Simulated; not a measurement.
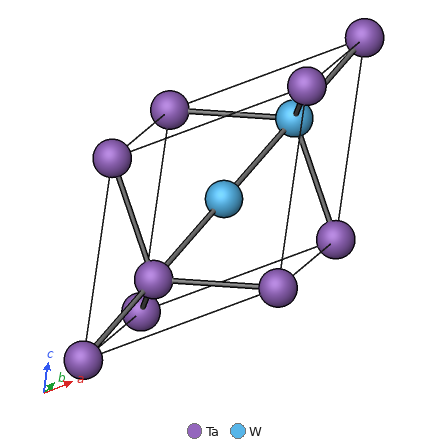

System: TaW, space group Fd-3m (No. 227) (cell built by us, not taken from a database). The picture shows the cell.

Input of the run:
```
crystal:
  lattice:
    - [0.0, 3.2416211746, 3.2416211746]
    - [3.2416211746, 0.0, 3.2416211746]
    - [3.2416211746, 3.2416211746, 0.0]
  atoms:
    - { symbol: Ta, position: [0.0, 0.0, 0.0] }
    - { symbol: Ta, position: [0.25, 0.25, 0.25] }
    - { symbol: W, position: [0.5, 0.5, 0.5] }
    - { symbol: W, position: [0.75, 0.75, 0.75] }
basis:
  ecutwfc: 420
kpoints:
  mp_grid: { grid: [12, 12, 12] }
hamiltonian:
  xc: pbe
scf:
  occupations: { method: fermi_dirac, width: 0.15 }
output:
  eigenvalues: true
phonons:
  method: dfpt
  eigenvectors: true
  qmesh: [2, 2, 2]
  temperatures: { t_max: 1000, t_step: 100 }
  qpath:
    path:
      - [[0.0, 0.0, 0.0], [0.5, 0.0, 0.5], [0.625, 0.25, 0.625]]
      - [[0.375, 0.375, 0.75], [0.0, 0.0, 0.0], [0.5, 0.5, 0.5], [0.5, 0.25, 0.75], [0.5, 0.0, 0.5]]
    npoints: 8
```

Command:
```bash
dft run input.yaml --threads 1 --pin off --max-ram 2560MiB --backend cpu --events-out ev --progress --plain --runs-dir out
```

Calculation: harmonic phonon frequencies at the irreducible points of a q mesh with atoms at rest in the given cell, q in fractions of the reciprocal cell vectors, no long-range term at q = 0, imaginary frequencies are negative, the first points where there are many; plane waves with PAW datasets. Level: PBE, no spin polarisation.

```csv
setting,value
wave cutoff,420 eV
k mesh,12×12×12
occupations,Fermi–Dirac
smearing width,0.15 eV
pressure,0 GPa
phonon method,linear response
q mesh,2×2×2
```

Describe the result: the phonon frequencies at several wave vectors (in fractions of the reciprocal vectors of the given cell).

No frequency is imaginary, so the structure is stable to these displacements at the wave vectors computed. The highest mode among the wave vectors computed lies at 191.1 cm⁻¹, at (0 0 0).

```
           at  frequency (cm⁻¹)
      (0 0 0)               0.0
      (0 0 0)               0.0
      (0 0 0)               0.0
      (0 0 0)             159.1
      (0 0 0)             159.1
      (0 0 0)             159.1
      (0 0 0)             162.9
      (0 0 0)             162.9
      (0 0 0)             162.9
      (0 0 0)             191.1
      (0 0 0)             191.1
      (0 0 0)             191.1
   (0 0 -0.5)             105.7
   (0 0 -0.5)             105.7
   (0 0 -0.5)             111.7
   (0 0 -0.5)             111.7
   (0 0 -0.5)             139.4
   (0 0 -0.5)             142.1
   (0 0 -0.5)             152.4
   (0 0 -0.5)             167.0
   (0 0 -0.5)             167.0
   (0 0 -0.5)             172.6
   (0 0 -0.5)             184.7
   (0 0 -0.5)             184.7
(0 -0.5 -0.5)             114.4
(0 -0.5 -0.5)             114.4
(0 -0.5 -0.5)             116.8
(0 -0.5 -0.5)             116.8
(0 -0.5 -0.5)             133.0
(0 -0.5 -0.5)             133.0
(0 -0.5 -0.5)             153.0
(0 -0.5 -0.5)             153.0
(0 -0.5 -0.5)             180.3
(0 -0.5 -0.5)             180.3
(0 -0.5 -0.5)             190.9
(0 -0.5 -0.5)             190.9
```

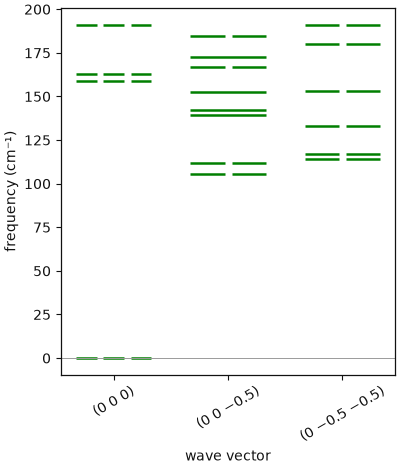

Imaginary frequencies are drawn as negative.

Limits of the calculation: metal sensitive to the k mesh.

Time and hardware: a run of the PBE phonon calculation behind this took 15 min of wall time on one thread of Arm Neoverse V2, with a peak memory of 1.9 GiB. The host was shared with other jobs. The program was a development build.
